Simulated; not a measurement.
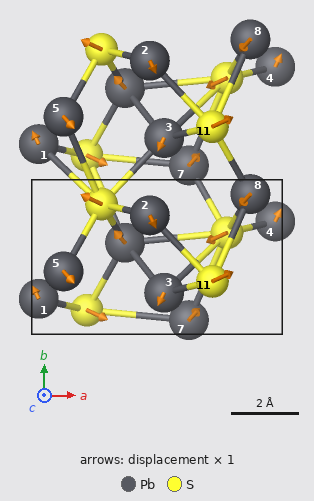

A relaxation of a crystal of Pb2S (a generated structure, set up in P2_12_12_1). The starting structure is drawn; orange arrows show the displacements (the part carried along by the change of the cell is left out), at their true length.

Style: ball-and-stick. Shown: the cell of the calculation, repeated 1 × 2 × 1 with one cell outlined, along the c axis.

The start is a swapped structure.

These are results of DFT, PAW plane waves, LDA, not measurements.

Input
```yaml
crystal:
  lattice:
    - [7.554453, 0.0, 0.0]
    - [0.0, 4.659497, 0.0]
    - [0.0, 0.0, 8.194195]
  atoms:
    - { symbol: Pb, position: [0.0285, 0.2303, 0.4079] }
    - { symbol: Pb, position: [0.4715, 0.7697, 0.9079] }
    - { symbol: Pb, position: [0.5285, 0.2697, 0.5921] }
    - { symbol: Pb, position: [0.9715, 0.7303, 0.0921] }
    - { symbol: Pb, position: [0.1274, 0.4074, 0.821] }
    - { symbol: Pb, position: [0.3726, 0.5926, 0.321] }
    - { symbol: Pb, position: [0.6274, 0.0926, 0.179] }
    - { symbol: Pb, position: [0.8726, 0.9074, 0.679] }
    - { symbol: S, position: [0.221, 0.157, 0.145] }
    - { symbol: S, position: [0.279, 0.843, 0.645] }
    - { symbol: S, position: [0.721, 0.343, 0.855] }
    - { symbol: S, position: [0.779, 0.657, 0.355] }
  symmetry: { tolerance: 0.0003 }
kpoints:
  mp_grid: { grid: [4, 6, 3], shift: [0, 0, 0] }
magnetization:
  spin_polarized: false
scf:
  occupations: { method: gaussian, width: 0.0315 }
  lower_state_search: "off"
hamiltonian:
  pseudopotentials: { kind: paw }
  xc: lda
basis:
  ecutwfc: 420
  fft_grid_basis: typed
relax:
  max_steps: 40
  cell: { p_target: 0.0 }
  f_tol: 0.03
output:
  forces: true
  stress: true
  eigenvalues: true
  bader: true
  populations: true
  elf: true
  write_potential: true
  volumetric_format: npy
  dos:
    e_range: [-12, 8]
    de: 0.05
    projected: { site_lists: { Pb: [Pb], S: [S] } }
  write_density: true
checkpoint:
  read: saved_state
```

Run as
```bash
dft run input.yaml --threads 2 --pin off --max-ram 3584MiB --backend cpu --events-out ev --progress --plain --runs-dir out
```

Q: What happened in the run?

A: Over 23 accepted moves (26 points after the start) the energy falls by 2.961 eV per cell of the calculation. The largest force component goes from 1.1 to 0.022 eV/Å. The pressure goes from 8.55 to 0.02 GPa. The line search rejected the trial step at point 10 of the run, counted from 0. At 2 points the geometry stayed and the basis and grid were re-selected for the new cell (energy shift of 35.7 meV per cell of the calculation at most each time). The largest moves relative to the cell, 0.87 Å, are those of S9, S10, S11 and S12. S9 goes along [2 −1 2]. Largest moves by element: S 0.87 Å, Pb 0.69 Å. The volume changes by +7.6 %, with a 7.554 → 7.846 Å (+3.9 %), b 4.659 → 5.720 Å (+22.8 %), c 8.194 → 6.915 Å (−15.6 %). Near-neighbour distances that change, for instance: Pb1–S11 4.370 → 3.148 Å, Pb5–S10 2.741 → 3.378 Å, Pb5–S10 (another image) 3.211 → 2.833 Å, Pb1–Pb8 2.930 → 3.307 Å. Bond angles that change, for instance: Pb1–S9–Pb5 123.3° → 81.8°, S10–Pb6–S12 96.7° → 126.7°, Pb1–S9–Pb7 119.2° → 148.7°. The space group stays P2_12_12_1 (No. 19). The run took of the order of 30 core-minutes on a shared host.
